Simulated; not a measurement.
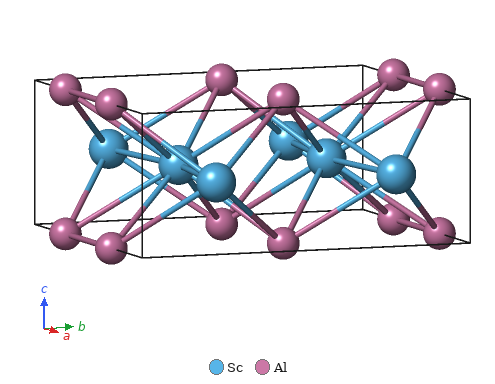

Shown here is a ball-and-stick view of the crystal, taken slightly off an axis. The parallelepiped is the conventional unit cell. Cell: a = 6.54 Å, b = 7.60 Å, c = 3.14 Å, α = 90.00°, β = 90.00°, γ = 90.00°.

The initial geometry was a structure type filled with these elements by a generator (whether the compound takes this form wasn't checked). Earlier steps of the study, as a rule a relaxation of our own, may have changed the cell and positions, so they can lie some per cent off the listed ones. It went into a calculation with the program.

### In words:

The stoichiometry is ScAl. Its lattice is base-centred orthorhombic, its space group Cmmm (No. 65). Cell content: 4 Sc, 4 Al, that is 4 formula units. Taking every contact within bonding distance, one finds Sc 12 and Al 9.

The numbers come from an electronic-structure code, DFT PBEsol, scalar-relativistic, plane waves, PAW, using a basis cut at 420 eV, k-points about 0.14 Å⁻¹ apart, Gaussian smearing of 0.1 eV, no spin polarisation.

### What is the band gap, if any?

No gap: in this calculation bands cross the Fermi level.

### What does a Bader analysis give?

Sc +1.11 e; Al -1.11 e.

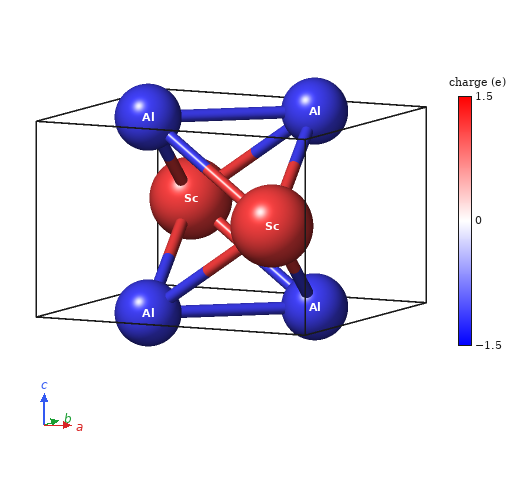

The atoms coloured by those charges. The run's cell of 4 atoms is drawn, so axes and origin can differ from the first picture.

### Has the structure come to rest?

No. The largest force is 0.01 eV/Å. The pressure is -2.3 GPa, so the cell would contract.

Timing: the PBEsol single point behind this (4 atoms in its input) took 62 s (wall time) on one thread of AMD EPYC 7R43 (Zen 3), with a peak memory of 0.79 GiB. Command: `dft run input.yaml --threads 1 --pin off --max-ram 2560MiB --backend cpu --events-out ev --progress --plain --runs-dir out`. The host was shared, and the program was a development build.
